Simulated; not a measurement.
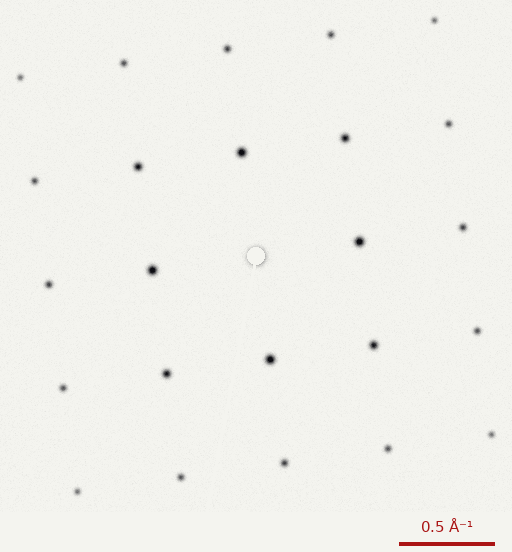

The pattern is a kinematic simulation for 300 kV electrons (no multiple scattering; isotropic B = 0.3 Å²).

It belongs to Cu, space group Fm-3m (No. 225), a = 3.63 Å. Structure: the geometry relaxed with DFT PBE, scalar-relativistic, plane waves, PAW; the starting structure was generated, so it need not be a known form of this composition.

| atom | site | symmetry | x | y | z |
| --- | --- | --- | --- | --- | --- |
| Cu | 4a | m-3m | 0.0000 | 0.0000 | 0.0000 |

Which low-index zone axis gives this pattern?

Answer. The spots form a square net with both shortest vectors at d = 1.81 Å, 90.0° apart. They index as 2 0 0 and 0 2 0, so the zone axis is [001] (or an equivalent direction of <001>).

List the strongest reflections.

Answer. Strongest reflections with d > 0.80 Å, one of each family (|F|² from tabulated Gaussian fits of the electron scattering factors, times a small damping for the curvature of the Ewald sphere):

```json
{"hkl": "2 0 0", "d (Å)": "1.815", "I (strongest = 100)": "100"}
{"hkl": "2 2 0", "d (Å)": "1.283", "I (strongest = 100)": "52"}
{"hkl": "4 0 0", "d (Å)": "0.907", "I (strongest = 100)": "22"}
{"hkl": "4 2 0", "d (Å)": "0.812", "I (strongest = 100)": "15"}
```

Cost: the PBE cell relaxation behind this took 3 min of wall time on one thread (processor not recorded). The program was a development build.
